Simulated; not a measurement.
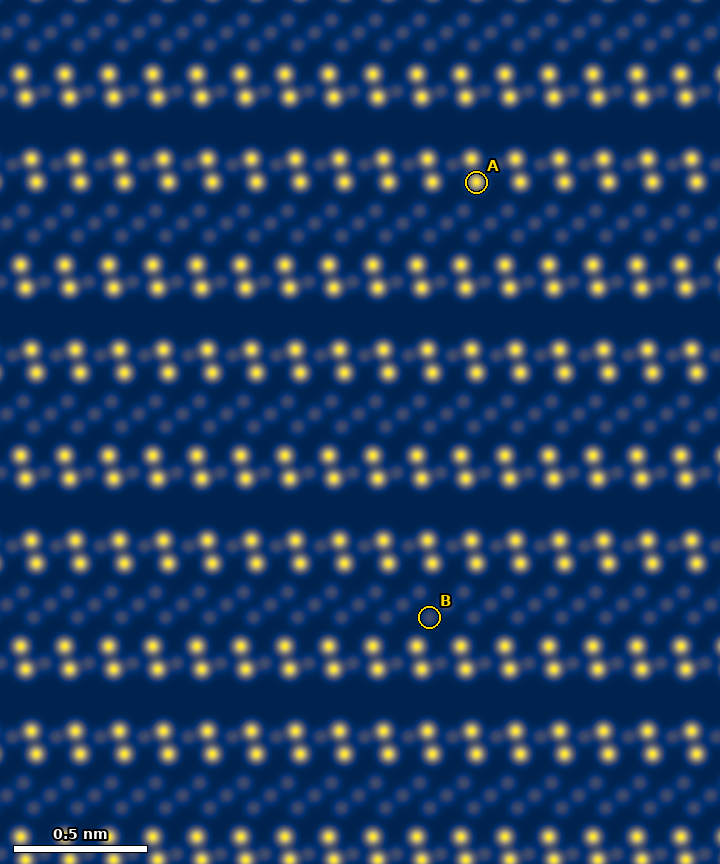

Dark-field STEM-like image of Ti₅Te₄ (I4/m, No. 87) along [112]. The image is simulated as a sum over atoms of Z^1.7, blurred by a 0.52 Å probe (no channelling). Structure used: the geometry relaxed with DFT, PAW plane waves, r2scan; the starting structure was generated, so it need not be a known form of this composition.

Question: Name the elements in each circled column.

Answer: A: Te (1 Te per 16.27 Å along the beam; the brightest kind). B: Ti (1 Ti per 16.27 Å along the beam; about 25 % of the brightest peak). Brightness is counted from the darkest point of the image.

Time and hardware: the run behind this (9 atoms in its input) needed 3 min on 2 threads of Arm Neoverse V1. The host was shared, and the program was a development build.
